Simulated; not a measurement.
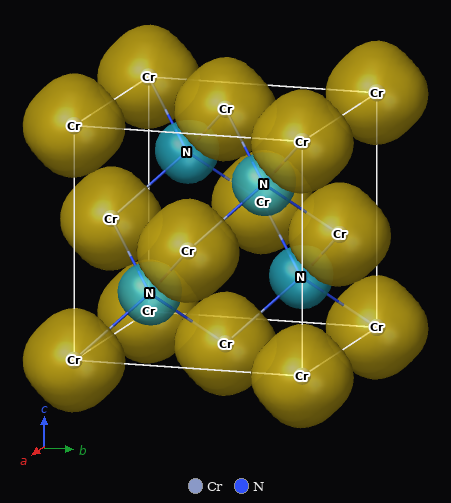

Figure. CrN. Isosurfaces of the spin density at +0.15 (yellow) and −0.15 e/Å³ (cyan), seen slightly off an axis. Sticks mark near contacts.

Space group F-43m; a generated structure, not necessarily the stable one; built by placing these elements on a known structure type; computed pressure about −25 GPa in this cell; spin-polarised.

All numbers below come from Kohn-Sham DFT of a periodic cell, PBEsol0, built-in PAW.

Core electrons are frozen (PAW), and the valence fields are smoothed inside the atomic spheres.

**Describe the spin distribution.**

The largest spin moments sit on Cr: +2.8 μB (×4) in one cell of 8 atoms, with smaller moments on other sites: N (up to −0.44 μB): parallel moments on the main sites in this solution. The cell of the calculation (2 atoms) carries 3.0 μB of net spin moment.

Run time: a run of the PBEsol0 single point behind this (2 atoms in its input) took 30 s on 2 threads of Arm Neoverse V2, with a peak memory of 0.62 GiB. The host was shared with other jobs. The program was a development build.
